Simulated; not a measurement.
Consider CrClO.

```yaml
crystal:
  lattice:
    - [3.87256, 0.00000, 0.00001]
    - [0.00000, 3.19523, -0.00002]
    - [0.00006, -0.00010, 15.96876]
  atoms:
    - { symbol: Cr, position: [0.99957, 0.50047, 0.05169] }
    - { symbol: Cr, position: [0.00012, 0.50094, 0.55170] }
    - { symbol: Cr, position: [0.50012, 0.00093, 0.44849] }
    - { symbol: Cr, position: [0.49958, 0.00047, 0.94847] }
    - { symbol: O, position: [0.00012, 0.00093, 0.47376] }
    - { symbol: O, position: [0.99957, 0.00047, 0.97375] }
    - { symbol: O, position: [0.49957, 0.50047, 0.02641] }
    - { symbol: O, position: [0.50012, 0.50094, 0.52642] }
    - { symbol: Cl, position: [0.99959, 0.00049, 0.15762] }
    - { symbol: Cl, position: [0.00010, 0.00094, 0.65763] }
    - { symbol: Cl, position: [0.50008, 0.50092, 0.34256] }
    - { symbol: Cl, position: [0.49958, 0.50046, 0.84254] }
```

Space group Pmmn; built by placing these elements on a known structure type; the program warned that a starting moment wasn't kept; spin-polarised.

Theory: DFT, PAW plane waves, r2SCAN.

Predict the valence pseudo-density, electron localisation function and spin density between the atoms.

Answer. Cr–O (1.98 Å): ρ at the midpoint is about 0.61 e/Å³; the ELF peaks at about 0.85 in the valence shell of O, 0.6 Å from its nucleus, and is about 0.20 at the midpoint: no localised pair shows between them.
The spin density sits on Cr: +2.4 μB (×2) and −2.4 μB (×2) in one cell of 12 atoms: antiferromagnetic in this solution, which needn't be the ground state, with every nearest magnetic neighbour opposed. The cell of the calculation (12 atoms) carries 0.0 μB of net spin moment.
Bader's partition of the density gives Cr +1.78, O −1.22 and Cl −0.57 e.

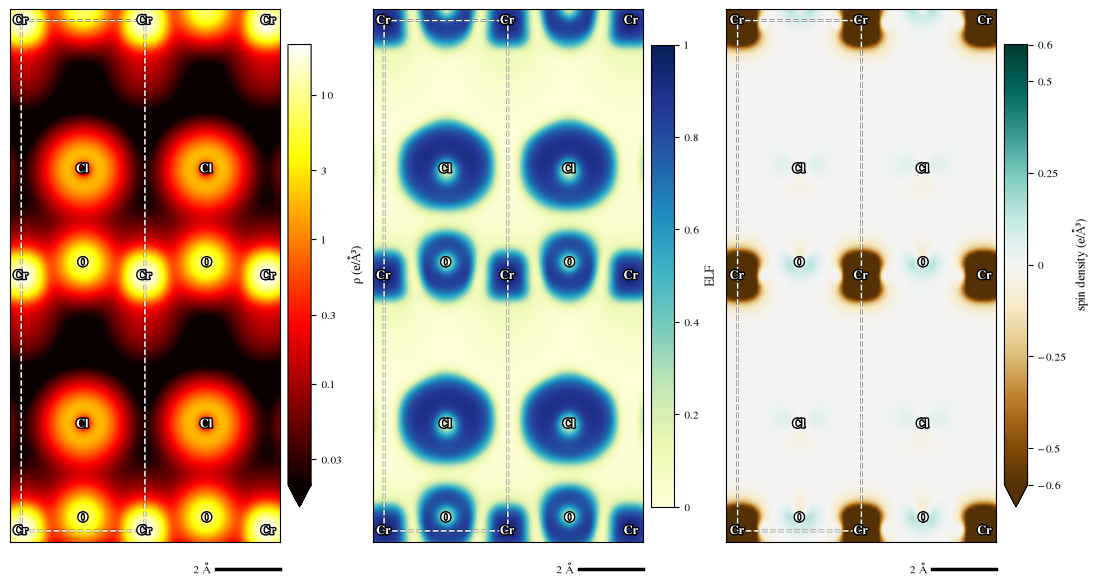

Computed valence pseudo-density, electron localisation function and spin density on the (010) plane of the calculation cell, in this order. 

The density is the valence pseudo-density of a PAW calculation; it isn't the true density close to the nuclei.

Timing: the run behind this (12 atoms in its input) took 11 min of wall time on 2 threads (processor not recorded). Launch command: `dft run input.yaml --threads 2 --pin off --max-ram 4096MiB --backend cpu --events-out ev --progress --plain --runs-dir out`. The program was a development build.
